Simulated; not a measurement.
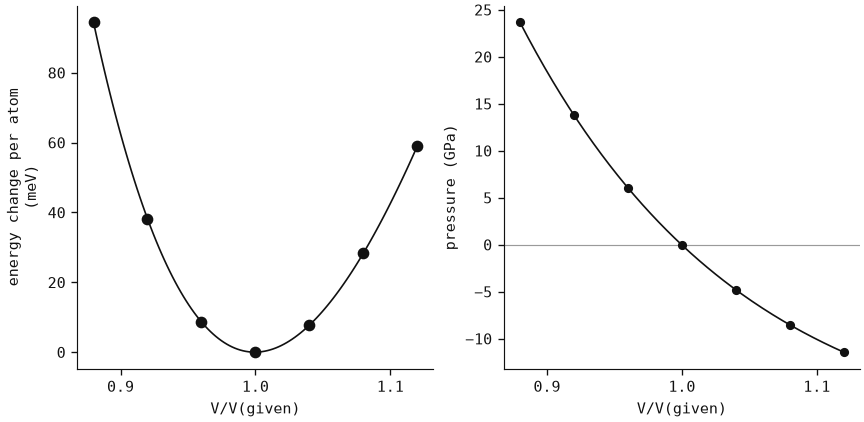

Plotted: energy change per atom and pressure against V/V(given) for Cu, space group P6/mmm (No. 191).

The given structure:
```yaml
crystal:
  lattice:
    - [4.12618, 0.00000, 0.00000]
    - [-2.06309, 3.57338, 0.00000]
    - [0.00000, 0.00000, 2.47842]
  atoms:
    - { symbol: Cu, position: [0.00000, 0.00000, 0.00000] }
    - { symbol: Cu, position: [0.33333, 0.66667, 0.50000] }
    - { symbol: Cu, position: [0.66667, 0.33333, 0.50000] }
```

Calculation: plane-wave DFT, scalar-relativistic PAW made under PBE with cores redone for the functional, no dispersion; the given relaxed cell is scaled uniformly, energy at zero smearing counts from the unscaled cell, pressure at the given Fermi-Dirac smearing is positive in compression. Level: PBE, no spin polarisation.

- wave cutoff: 420 eV
- smearing width: 0.1 eV
- k mesh: 12×12×17

V(given) is 12.18 Å³/atom.

Question: How stiff is the solid, and where is its volume at rest?

Answer: A third-order Birch–Murnaghan fit gives V0 = 12.18 Å³/atom, B0 = 134 GPa and B′ = 5.1.

Question: How does the pressure vary with V/V(given)?

Answer: It falls from 23.66 GPa at V/V(given) 0.88 to −11.44 GPa at 1.12, and changes sign near 1.00.

Timing: 7 timed runs behind this (PBE equation of state; inputs of 3 atoms) took 9.8 to 15 s of wall time each (median 13 s), on one thread (processor not recorded). The program was a development build.
